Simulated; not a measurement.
System ThP (space group P-6m2, No. 187); source of the atomic positions: coordinates from a relaxation at fixed volume with DFT r2SCAN, scalar-relativistic, plane waves, PAW; the starting structure was generated, so it need not be a known form of this composition.

```
CELL_PARAMETERS angstrom
3.95407 0.00000 0.00000
-1.97703 3.42432 0.00000
0.00000 0.00000 3.75078
ATOMIC_POSITIONS crystal
Th 0.00000 0.00000 0.00000
P 0.66667 0.33333 0.50000
```

Describe the stacking along c, naming the columns A, B, C as they first turn up.

Th(A) – P(B) (two layers in 3.75 Å).

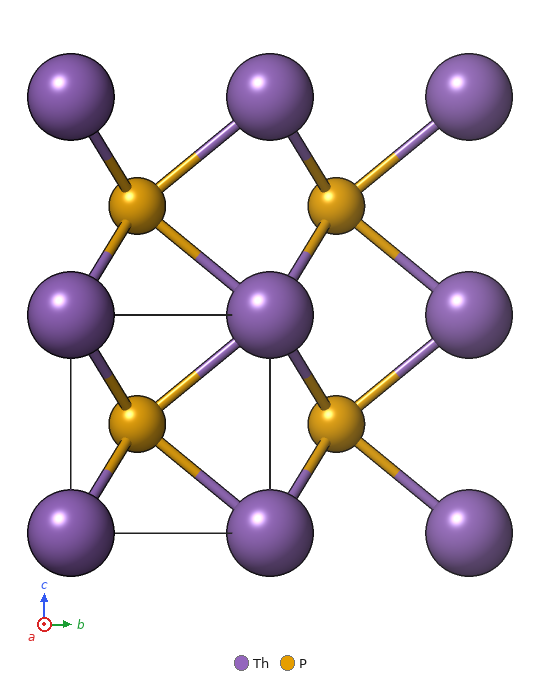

The picture looks along a close-packed row of the hexagonal mesh; c points upwards. Every atom sits on one of the three columns of the mesh; call them A, B, C in the order in which they first turn up. The sequence starts with the first layer at or above the cell's origin.

Cost: a run of the r2SCAN fixed-volume relaxation behind this (2 atoms in its input) took 38 s on 2 threads of Arm Neoverse V1, with a peak memory of 0.53 GiB. The host was shared, and the program was a development build.
